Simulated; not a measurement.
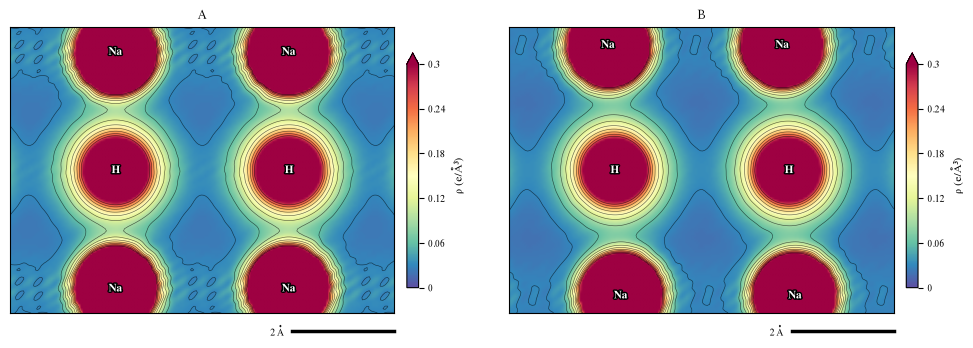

NaH. The valence electron density of two cells that differ in size and shape, on the (11̄0) plane of each (indices in the axes of the calculation cell), at one length scale and on one colour scale: B has 14.8 Å³ an atom and A 13.3.

Level of theory: DFT, PBE, plane waves, PAW.

The density is the valence pseudo-density of a PAW calculation; it isn't the true density close to the nuclei.

What does the compression do to the bonding and the properties?

From the larger cell to the smaller, the shortest Na–H contact goes from 2.45 to 2.31 Å, and the density at its midpoint from 0.07 to 0.09 e/Å³; the pressure goes from −1.0 to 1.6 GPa; the Kohn–Sham gap goes from 3.6 eV to 3.8 eV.

Timing: of two timed runs behind this (PBE single point; inputs of 2 atoms), the shorter needed 0.57 s of wall time and the longer 0.6 s, on 4 threads (processor not recorded). The program was a development build.
